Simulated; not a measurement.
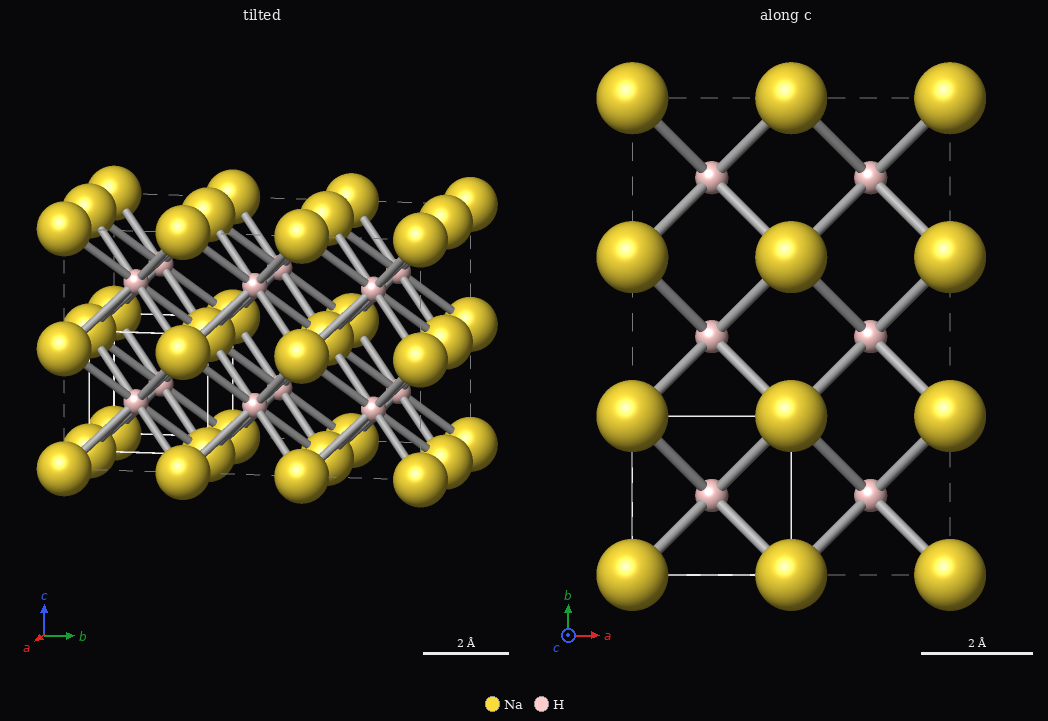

Structure drawing (ball-and-stick), viewed slightly off an axis and along the c axis. The solid frame is a single simulation cell within a 2×3×2 block.

Input deck:
```yaml
crystal:
  lattice:
    - [2.8735, 0.0, 0.0]
    - [0.0, 2.8735, 0.0]
    - [0.0, 0.0, 2.8735]
  atoms:
    - { symbol: Na, position: [0.0, 0.0, 0.0] }
    - { symbol: H, position: [0.5, 0.5, 0.5] }
basis:
  ecutwfc: 420
kpoints:
  mp_grid: { grid: [12, 12, 12] }
hamiltonian:
  xc: lda
scf:
  occupations: { method: fixed }
  max_iter: 60
  n_extra_bands: 0
output:
  eigenvalues: true
phonons:
  method: dfpt
  dielectric: true
  rigid_motions: translations
```
Run as:
```sh
dft run input.yaml --threads 1 --pin off --max-ram 1228MiB --backend cpu --events-out ev --progress --plain --runs-dir out
```

Level of theory and settings: DFT LDA, scalar-relativistic, plane waves, PAW, a 420 eV plane-wave basis, Brillouin-zone sampling on a 12×12×12 mesh, no spin polarisation.

> Metal or not?

A semiconductor at this level, with a gap of 0.56 eV on the k-mesh (the true edges may lie between mesh points, so the gap can be somewhat smaller).

> Estimate ε∞.

ε∞ averages 3.6.

The model was built from a structure type filled with these elements by a generator (whether the compound takes this form wasn't checked). Earlier steps of the study may have refined or changed the cell and positions. The program was used for an electronic-structure calculation on it.

The LDA phonon run behind this needed 31 s on one thread of Arm Neoverse N1. The host was shared with other jobs. The program was a development build.
